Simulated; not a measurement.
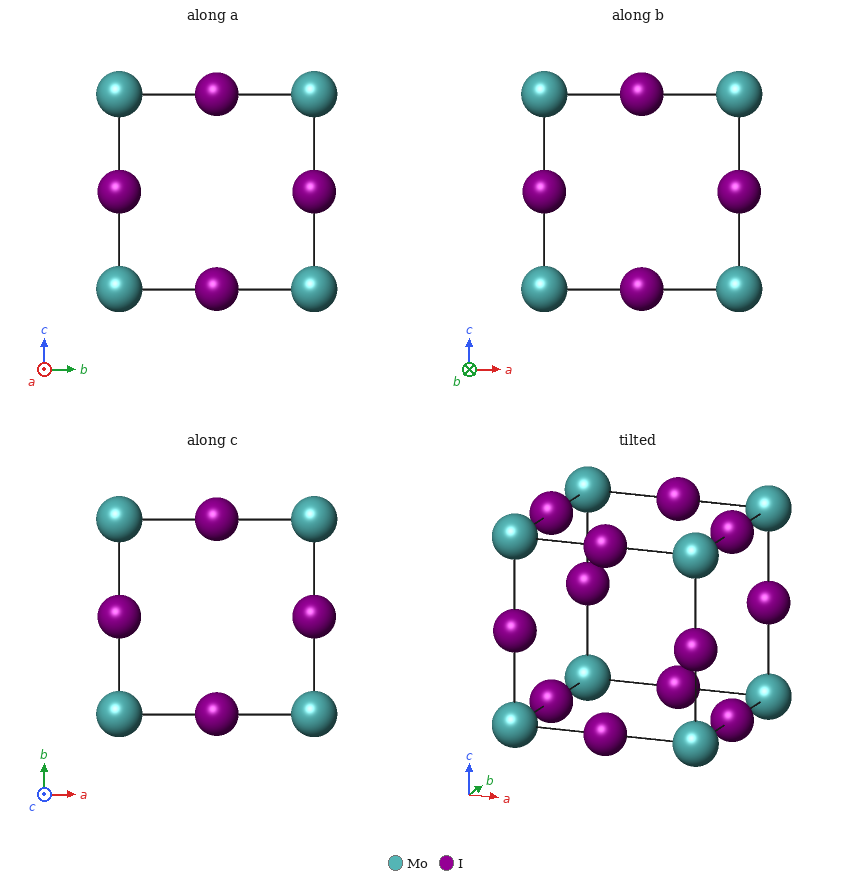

This spheres-only model is shown along the a axis, along the b axis, along the c axis and slightly off an axis. The parallelepiped is the conventional unit cell.

Lattice parameters: a = 5.815 Å, b = 5.815 Å, c = 5.815 Å, α = 90.00°, β = 90.00°, γ = 90.00°. Put a along x and b in the xy plane.

**Set out the cell and atoms as a POSCAR file.**

```
Mo I
1.0
     5.815    0.000    0.000
     0.000    5.815    0.000
     0.000    0.000    5.815
Mo I
1 3
Direct
  0.0000 0.0000 0.0000
  0.5000 0.0000 0.0000
  0.0000 0.0000 0.5000
  0.0000 0.5000 0.0000
```

The structure comes from a structure type filled with these elements by a generator (whether the compound takes this form wasn't checked). Earlier steps of the study, as a rule a relaxation of our own, may have changed the cell and positions, so they can lie some per cent off the listed ones. An electronic-structure calculation with the program was run on it.

Time and hardware: the PBE+U single point behind this (4 atoms in its input) took 13 s on 2 threads of Arm Neoverse V2, with a peak memory of 0.65 GiB. The host was shared, and the program was a development build.
